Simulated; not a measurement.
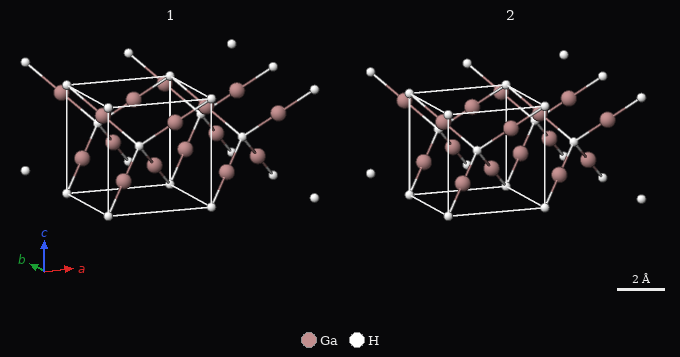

Two geometries of crystalline Ga₂H (a generated structure, set up in Pn-3m) (coarse preliminary run), drawn at one scale. One is the start of a relaxation, the other its converged end. The picture is a ball-and-stick view of the cell of the calculation, repeated 2 × 2 × 1 with one cell outlined, seen slightly off an axis.

All numbers below come from DFT PBE, scalar-relativistic, plane waves, PAW. (plane-wave cutoff 420 eV; k-point mesh 4 × 4 × 4; occupations gaussian; smearing width 0.1 eV; no spin polarisation; cell and atoms relaxed; force threshold 0.04 eV/Å; at most 70 steps)

### Which one is relaxed?

Structure 2 is the relaxed one. No atom moves by more than 0.005 Å relative to the cell. The drawn cell changes as follows: a = b = c 4.766 → 4.464 Å (−6.3 %); the volume changes by −17.8 %. Some distances before and after: Ga–H 2.064 → 1.933 Å. The space group stays Pn-3m (No. 224). After 2 accepted moves (4 points after the start) the energy has fallen by 0.408 eV per cell of the calculation. All forces vanish by symmetry, so only the cell relaxes. Pressure: −4.93 GPa at the start and −0.27 GPa at the end. The line search rejected the trial step at point 2 of the run, counted from 0. The SCF was repeated once at an unchanged geometry on a basis and grid sized afresh for the cell, which shifted the energy by 7.6 meV per cell of the calculation at most. The run took 22 s on 1 thread of Arm Neoverse N1, on a shared host, peak memory 0.39 GiB.
